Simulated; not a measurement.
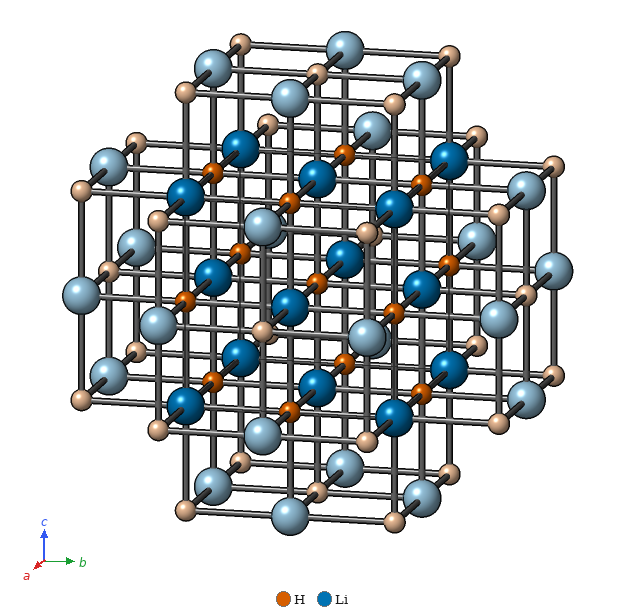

The crystal in a ball-and-stick representation, seen slightly off an axis. The drawn cell (a repeat of the simulation cell) is drawn as a box. Periodic images bonded to atoms of the box are shown as well, in fainter colours.

LiH, a = 4.006 Å, b = 4.006 Å, c = 4.006 Å, α = 90.00°, β = 90.00°, γ = 91.04°. Strictly the space group is Immm (No. 71, within 0.01 Å). It is a distorted form of a face-centred cubic structure, space group Fm-3m (No. 225) within 0.25 Å: rock salt (NaCl type). The model was built from a structure type filled with these elements by a generator (whether the compound takes this form wasn't checked). The cell was then strained or its atoms displaced on purpose. A calculation with the program used it as input.

This one geometry was computed with an electronic-structure code (DFT, plane waves, PAW) at three levels of theory: r2SCAN, PBE and HSE06. It was relaxed with r2SCAN and then strained.

**How does the band gap change with the level of theory?**

PBE: a gap of 2.98 eV, indirect, though the smallest direct gap is only 2 meV larger; r2SCAN: a gap of 3.63 eV, indirect, though the smallest direct gap is only 2 meV larger; HSE06: a gap of 3.97 eV, indirect, though the smallest direct gap is only 2 meV larger.

**Collect the results in a table.**

| level | cutoff (eV) | k-mesh of the run's cell | gap (eV) | pressure (GPa) |
| --- | --- | --- | --- | --- |
| r2SCAN | 500 | 10×10×10 | 3.63 | 0.0 |
| PBE | 420 | 10×10×10 | 2.98 | 0.0 |
| HSE06 | 420 | 8×8×8 | 3.97 | -0.5 |

Gaps are taken on the k-mesh, the band path or extra points of each run.

Wall time of the runs with 2 atoms in the input: PBE single point, 0.52 s; r2SCAN single point, 1 s; HSE06 single point, 11 s. They ran on 4 threads (processor not recorded). The times give a sense of scale, and aren't a controlled comparison. The program was a development build.
